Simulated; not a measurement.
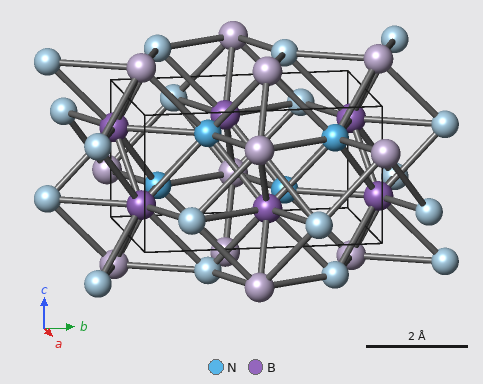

Crystal structure, ball-and-stick style, seen slightly off an axis. The box is the simulation cell; atoms on or close to its faces, edges and corners are drawn wherever they repeat. Periodic images bonded to atoms of the box are shown as well, in fainter colours.

```xyz
8
Lattice="3.6113 0.0000 0.0000 0.0000 4.7958 0.0000 0.0000 0.0000 2.7780" Properties=species:S:1:pos:R:3 pbc="T T T"
N     0.4514    0.8632    0.6945
N     3.1599    3.9326    2.0835
N     2.2570    1.5347    2.0835
N     1.3542    3.2611    0.6945
B     2.3112    0.1774    0.6945
B     1.3001    4.6184    2.0835
B     0.5056    2.2205    2.0835
B     3.1057    2.5753    0.6945
```

Computational set-up: DFT, PAW plane waves, PBE, wavefunction cutoff 420 eV, a 7×6×9 grid in reciprocal space, Fermi-Dirac smearing of 0.1 eV, no spin polarisation.

**How charged are the atoms, by the Bader scheme?**

B +1.08 e; N -1.08 e.

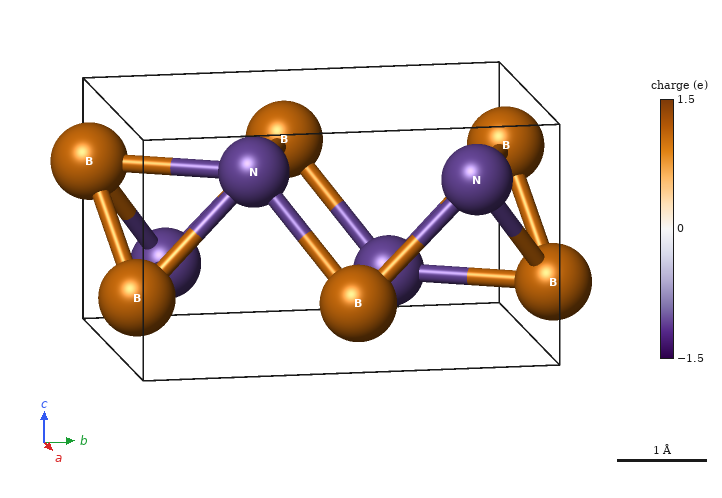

The atoms coloured by those charges.

About the cell: it is a generated cell, made by putting these elements into a known structure type (the compound may or may not exist in this form), and it is unrelaxed. An electronic-structure calculation with the program was run on it.

At this level of theory the cell isn't at rest (compressed, at 6 GPa and force components up to 3.5 eV/Å), so its distances can differ from those at equilibrium, the more so the softer the solid.

Run time: the run behind this (8 atoms in its input) took 81 s (wall time) on one thread (processor not recorded). The program was a development build.
